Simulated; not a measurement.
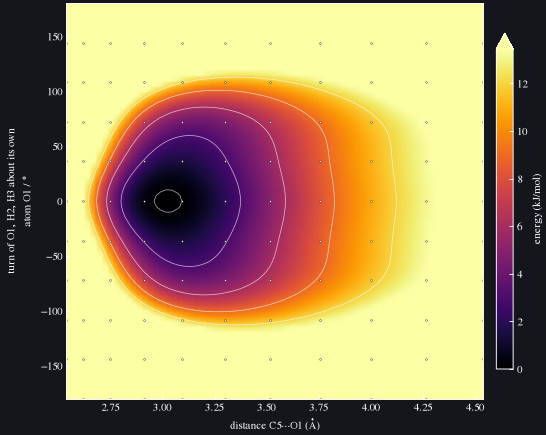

The pair H₂O···CHF₃. The turn is about an axis along (−0.08, −0.99, 0.06) in the frame of the relaxed pair, normal to the line between the partners. Coordinates scanned: (1) distance C5···O1; (2) turn of O1, H2, H3 about its own atom O1. Grid: 11 × 10 points. Points are written as (first, second). All energies are given in kJ/mol relative to the lowest grid point. The calculation used an electronic-structure code, RKS BHLYP-D4/def2-SVPD.

In the figure: a smooth colour map with a few white contour lines, dots at the grid points, one colour for all values above the top of the scale. Between grid points the surface is interpolated.

**Estimate the position of the minimum and the force constants in these coordinates.**

The interpolated minimum is at distance C5···O1 ≈ 3.023 Å, the second coordinate ≈ 0°. The curvatures there are about 0.95 eV/Å² and 0.13 eV/rad², with a cross term of about 0 eV/(Å·rad). Round the minimum the two coordinates are nearly uncoupled. (1 eV is 96.5 kJ/mol.)

Timing: the run behind this (8 atoms in its input) took 9.3 min of wall time on one thread of Arm Neoverse V2. The command was `dft run input.yaml --threads 1 --pin off --max-ram 2560MiB --backend cpu --events-out ev --progress --plain --runs-dir out`. The host was shared with other jobs. The program was a development build.
